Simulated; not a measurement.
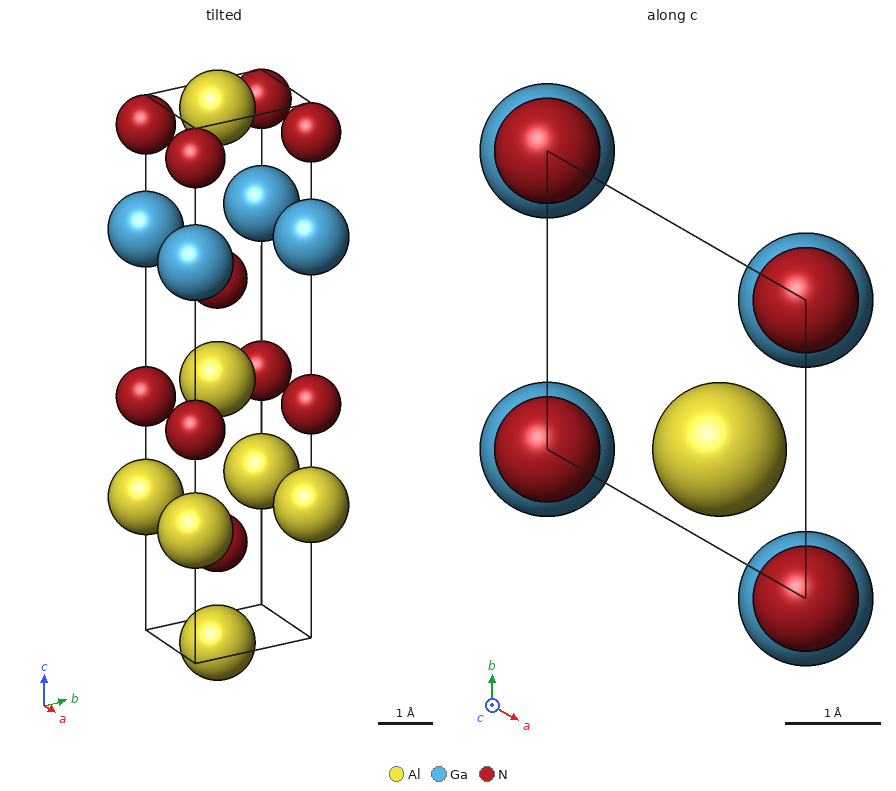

A spheres-only rendering, viewed slightly off an axis and along the c axis. Lines trace the edges of the conventional unit cell.

Al₃GaN₄, space group P3m1 (No. 156), a = 3.151 Å, b = 3.151 Å, c = 10.162 Å, α = 90.00°, β = 90.00°, γ = 120.00°. Provenance: a structure type filled with these elements by a generator (whether the compound takes this form wasn't checked). Earlier steps of the study, as a rule a relaxation of our own, may have changed the cell and positions, so they can lie some per cent off the listed ones. An electronic-structure calculation with the program was run on it.

This one geometry was computed with an electronic-structure code (DFT, plane waves, PAW) at three levels of theory: r2SCAN, LDA and PBE.

Q: Which level gives the highest pressure at this volume, and what does that say about its equilibrium volume?

A: Highest: PBE (0.0 GPa), which points to the largest equilibrium volume. Lowest, with the smallest volume: LDA (-8.9 GPa). Levels within 0.5 GPa of each other can't be told apart.

Q: How does the band gap change with the level of theory?

A: PBE: a gap of 3.17 eV, direct; LDA: a gap of 3.19 eV, direct; r2SCAN: a gap of 3.70 eV, direct.

Q: Collect the results in a table.

A:
| level | cutoff (eV) | k-mesh of the run's cell | gap (eV) | pressure (GPa) |
| --- | --- | --- | --- | --- |
| r2SCAN | 500 | 12×12×4 | 3.70 | -5.0 |
| LDA | 420 | 12×12×4 | 3.19 | -8.9 |
| PBE | 420 | 12×12×4 | 3.17 | 0.0 |

Gaps are taken on the k-mesh, the band path or extra points of each run.

Wall-clock times with 8 atoms in the input: LDA single point, 43 s; PBE single point, 46 s; r2SCAN single point, 57 s. They ran on 4 threads of Arm Neoverse V2. Launch command: `dft run input.yaml --threads 4 --pin off --max-ram 8192MiB --backend cpu --events-out ev --progress --plain --runs-dir out`. The times give a sense of scale, and aren't a controlled comparison. The hosts were shared, so the times are rough. The program was a development build.
